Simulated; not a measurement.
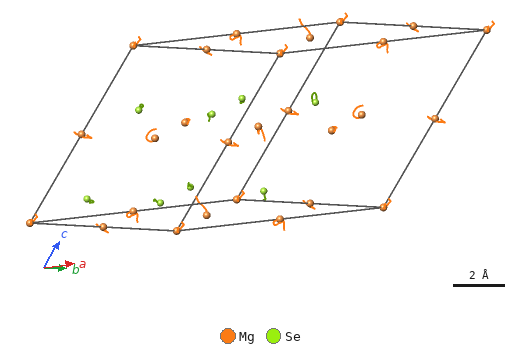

Molecular dynamics of a 16-atom cell of MgSe (built on the zincblende type), 120 fs long. Lines trace each atom's path, in the colour of its element; spheres stand at the starting positions. Seen from a free direction in the reduced simulation cell.

Computed with an electronic-structure code, DFT, PBE, plane waves, PAW. Settings: plane-wave cutoff 420 eV; k-point mesh 2 × 2 × 2; Fermi-Dirac smearing 0.146 eV; Langevin thermostat (NVT); set temperature 1700 K; time step 3 fs.

Describe the motion.

Root-mean-square distances from the starting positions over the second half, with the common drift of all atoms taken out: Mg 0.42 Å, Se 0.31 Å. The run lasts only 120 fs, too short to tell vibration from diffusion. Over the second half the temperature averages 1392 K (spread ±164 K). The potential energy still changes at the end, so equilibrium isn't shown. The potential energy in the second half lies on average 167 meV per atom above the first frame.

Timing: the PBE dynamics run behind this (16 atoms in its input) needed 6.8 min of wall time on 4 threads of Arm Neoverse N1, with a peak memory of 1.6 GiB. The host was shared, so the time is rough. The program was a development build.
